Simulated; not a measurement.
**AlGaN2: band-structure calculation (part 2 of 2)**

The same run, continued: AlGaN2 (8 atoms in the cell); DFT, r2SCAN, plane waves, PAW, no spin polarisation; cutoff 500 eV, 8×4×6 k-mesh, fixed occupations. The structure was built on a prototype by a generator; it need not be a known phase. The geometry comes from this level: r2SCAN.

Geometry of the input (Å; fractional positions):
```
3.1346  0.0000  0.0000
0.0000  6.2703  0.0000
0.0000  0.0000  4.4329
Al 0.0000  0.6222  -0.0005
N  0.5000  0.6183  0.7582
Al 0.5000  0.3778  0.4995
N  0.0000  0.3817  0.2582
Ga 0.0000  0.1278  0.0005
N  0.5000  0.1310  0.7418
Ga 0.5000  0.8722  0.5005
N  0.0000  0.8690  0.2418
```

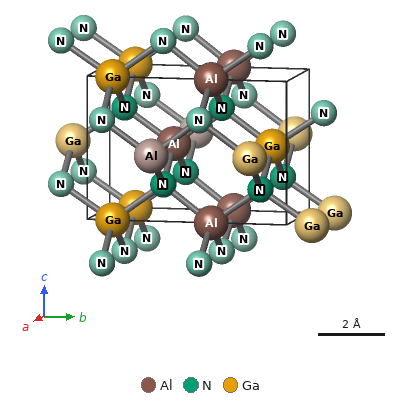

The input geometry (ball-and-stick view of the cell of the calculation, seen slightly off an axis; neighbours outside the cell are drawn fainter). An atom can appear more than once, as a periodic image.

File bands.tsv, continued
```
1.002225	-15.331123	-15.331123	-14.584477	-14.584477	-13.491586	-13.491586	-13.460867	-13.460867	-13.309857	-13.309857	-12.956044	-12.956044	-12.187778	-12.187778	-5.904963	-5.904963	-4.914169	-4.914169	-3.067058	-3.067058	-2.476243	-2.476243	-2.471216	-2.471216	-0.984587	-0.984587	3.740621	3.740621	7.289934	7.289934	8.118108	8.118108
1.503254	-15.295699	-15.295699	-14.594216	-14.594216	-13.498181	-13.498181	-13.461734	-13.461734	-13.305534	-13.305534	-12.936553	-12.936553	-12.311388	-12.311388	-5.517737	-5.517737	-4.714489	-4.714489	-2.869946	-2.869946	-2.724734	-2.724734	-2.308103	-2.308103	-2.199953	-2.199953	5.521069	5.521069	5.714695	5.714695	8.337927	8.337927
2.505478	-16.012103	-15.924711	-15.061146	-14.578019	-13.603874	-13.571975	-13.514408	-13.467515	-13.448249	-13.346505	-13.346309	-13.311439	-12.460018	-12.066682	-5.487448	-5.081846	-4.398796	-4.039716	-3.019458	-2.226820	-2.062812	-1.953154	-1.233438	-0.888568	-0.580562	0.000000	5.039125	5.406785	5.594105	5.816695	9.037684	10.262095
3.373400	-15.640158	-15.640158	-14.990549	-14.990549	-13.548734	-13.548734	-13.501506	-13.501506	-13.313210	-13.313210	-13.311796	-13.311796	-12.660643	-12.660643	-6.746719	-6.746719	-3.344208	-3.344208	-1.547971	-1.547971	-1.464141	-1.464141	-0.871708	-0.871708	-0.791641	-0.791641	5.517566	5.517566	6.528865	6.528865	9.252281	9.252281
4.375624	-15.342045	-15.342045	-14.556654	-14.556654	-13.531955	-13.531955	-13.407987	-13.407987	-13.316438	-13.316438	-12.910285	-12.910285	-11.951814	-11.951814	-6.785412	-6.785412	-4.883056	-4.883056	-3.819609	-3.819609	-3.379471	-3.379471	-0.909232	-0.909232	-0.900328	-0.900328	6.235587	6.235587	6.603380	6.603380	9.786613	9.786613
4.876654	-15.315542	-15.315542	-14.562482	-14.562482	-13.537250	-13.537250	-13.415059	-13.415059	-13.316325	-13.316325	-12.886198	-12.886198	-12.051855	-12.051855	-6.318035	-6.318035	-5.719238	-5.719238	-3.015497	-3.015497	-2.646733	-2.646733	-1.780694	-1.780694	-1.503415	-1.503415	7.300931	7.300931	7.623911	7.623911	7.864307	7.864307
5.878878	-15.557223	-15.557223	-15.047354	-15.047354	-13.549022	-13.549022	-13.469174	-13.469174	-13.311444	-13.311444	-13.259697	-13.259697	-12.908123	-12.908123	-5.500281	-5.500281	-4.692781	-4.692781	-1.489448	-1.489448	-1.454615	-1.454615	-1.059077	-1.059077	-0.908488	-0.908488	6.176291	6.176291	7.060922	7.060922	9.071410	9.071410
```

File rho_z.tsv
```
# z_ang	rho[e/angstrom^3]
# format = dft-planar-average/11
# lattice	3.134619686	0.000000000	0.000000000
# lattice	0.000000000	6.270274878	0.000000000
# lattice	0.000000000	0.000000000	4.432890244
# sites	8
# site	13	0.000000000	3.901251623	-0.002282735
# site	7	1.567309843	3.877025854	3.360897928
# site	13	1.567309843	2.369023255	2.214162387
# site	7	0.000000000	2.393249024	1.144452806
# site	31	0.000000000	0.801304904	0.002407889
# site	7	1.567309843	0.821433180	3.288312284
# site	31	1.567309843	5.468969975	2.218853011
# site	7	0.000000000	5.448841698	1.071867162
0.000000	1.003501e0
0.123136	8.979355e-1
0.246272	6.697233e-1
0.369408	4.880034e-1
0.492543	4.205078e-1
0.615679	4.404068e-1
0.738815	5.001851e-1
0.861951	5.614721e-1
0.985087	6.015899e-1
1.108223	6.145544e-1
1.231358	6.010341e-1
1.354494	5.605492e-1
1.477630	4.989099e-1
1.600766	4.383910e-1
1.723902	4.166881e-1
1.847038	4.807717e-1
1.970173	6.592602e-1
2.093309	8.893152e-1
2.216445	1.003501e0
2.339581	8.979355e-1
2.462717	6.697233e-1
2.585853	4.880034e-1
2.708988	4.205078e-1
2.832124	4.404068e-1
2.955260	5.001851e-1
3.078396	5.614721e-1
3.201532	6.015899e-1
3.324668	6.145544e-1
3.447804	6.010341e-1
3.570939	5.605492e-1
3.694075	4.989099e-1
3.817211	4.383910e-1
3.940347	4.166881e-1
4.063483	4.807717e-1
4.186619	6.592602e-1
4.309754	8.893152e-1
```

File v_z.tsv
```
# z_ang	v_es[eV]	v_tot[eV]
# format = dft-planar-average/11
# xc	r2scan
# density_cutoff_ev	2000
# datasets	Al=:simpson_from_first_knot:soft:shift=0	N=:simpson_from_first_knot:soft:shift=0	Ga=:simpson_from_first_knot:soft:shift=0
# lattice	3.134619686	0.000000000	0.000000000
# lattice	0.000000000	6.270274878	0.000000000
# lattice	0.000000000	0.000000000	4.432890244
# sites	8
# site	13	0.000000000	3.901251623	-0.002282735
# site	7	1.567309843	3.877025854	3.360897928
# site	13	1.567309843	2.369023255	2.214162387
# site	7	0.000000000	2.393249024	1.144452806
# site	31	0.000000000	0.801304904	0.002407889
# site	7	1.567309843	0.821433180	3.288312284
# site	31	1.567309843	5.468969975	2.218853011
# site	7	0.000000000	5.448841698	1.071867162
0.000000	5.069805e0	-5.386275e0
0.123136	5.090813e0	-5.389045e0
0.246272	5.163611e0	-5.445451e0
0.369408	5.203008e0	-5.587531e0
0.492543	4.981452e0	-6.067528e0
0.615679	4.502112e0	-6.933685e0
0.738815	3.956985e0	-7.840433e0
0.861951	3.467366e0	-8.520346e0
0.985087	3.090050e0	-8.988845e0
1.108223	2.931117e0	-9.204851e0
1.231358	3.087906e0	-8.988103e0
1.354494	3.464857e0	-8.513032e0
1.477630	3.954056e0	-7.824857e0
1.600766	4.499613e0	-6.923076e0
1.723902	4.980474e0	-6.058528e0
1.847038	5.203279e0	-5.577459e0
1.970173	5.164033e0	-5.436688e0
2.093309	5.090945e0	-5.382945e0
2.216445	5.069805e0	-5.386275e0
2.339581	5.090813e0	-5.389045e0
2.462717	5.163611e0	-5.445451e0
2.585853	5.203008e0	-5.587531e0
2.708988	4.981452e0	-6.067528e0
2.832124	4.502112e0	-6.933685e0
2.955260	3.956985e0	-7.840433e0
3.078396	3.467366e0	-8.520346e0
3.201532	3.090050e0	-8.988845e0
3.324668	2.931117e0	-9.204851e0
3.447804	3.087906e0	-8.988103e0
3.570939	3.464857e0	-8.513032e0
3.694075	3.954056e0	-7.824857e0
3.817211	4.499613e0	-6.923076e0
3.940347	4.980474e0	-6.058528e0
4.063483	5.203279e0	-5.577459e0
4.186619	5.164033e0	-5.436688e0
4.309754	5.090945e0	-5.382945e0
```

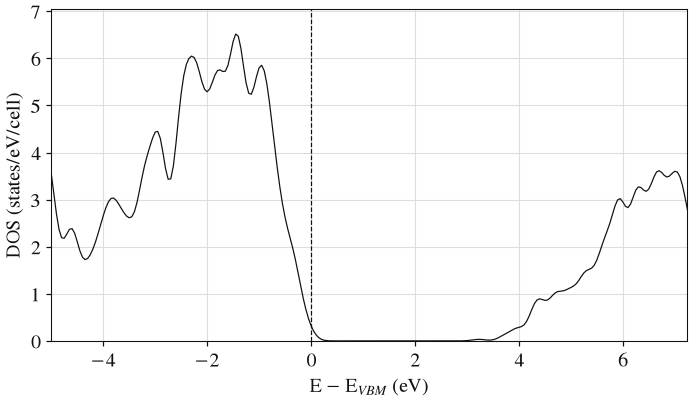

Density of states (the curve is built from the levels of the k mesh with Gaussians 0.3 eV wide, which also blur the band edges), with energies from the valence-band top. There is a gap of 3.23 eV on the k-point mesh. Small ripples come from the finite k-point mesh.

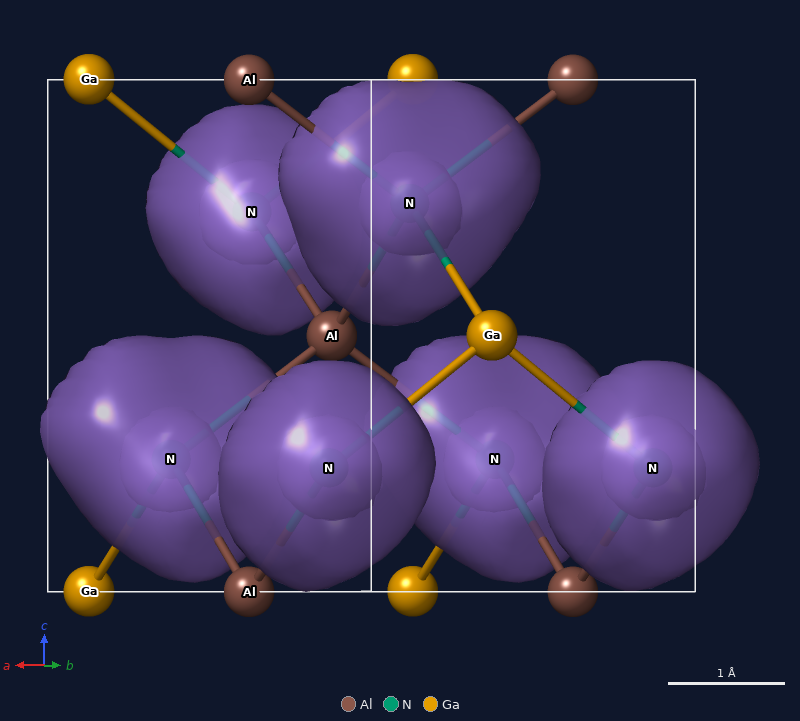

Isosurface of the electron localisation function at 0.7 (purple), seen along [110]. Only the valence region is drawn (cores and ρ < 0.01 e/Å³ removed). Sticks mark near contacts. The outline is the cell set on symmetry axes. Values along some short contacts: Ga–N (1.94 Å): the ELF is about 0.50 at the midpoint. In a PAW calculation such maps are meaningful between the atoms, not at the nuclei.

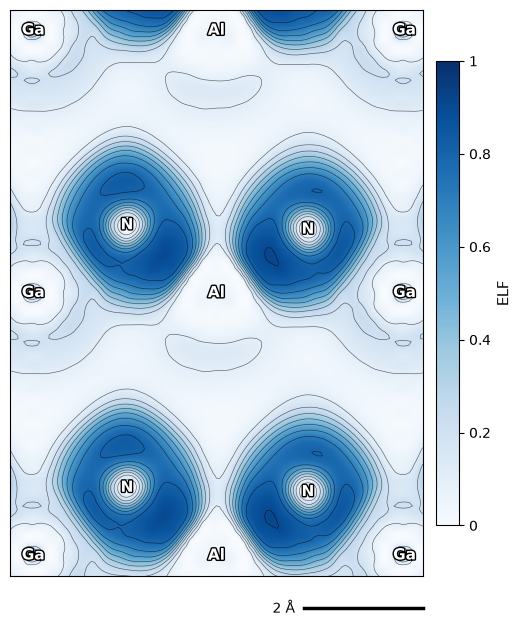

Electron localisation function on the (100) plane of the conventional cell. The section cuts through Al, N and Ga sites. Ga–N (1.96 Å): the ELF is about 0.45 at the midpoint.

The r2SCAN single point behind this (8 atoms in its input) took 11 s of wall time on 4 threads of Arm Neoverse V2, with a peak memory of 0.6 GiB. Launch command: `dft run input.yaml --threads 4 --pin off --max-ram 6451MiB --backend cpu --events-out ev --progress --plain --runs-dir out`. The host was shared with other jobs. The program was a development build.
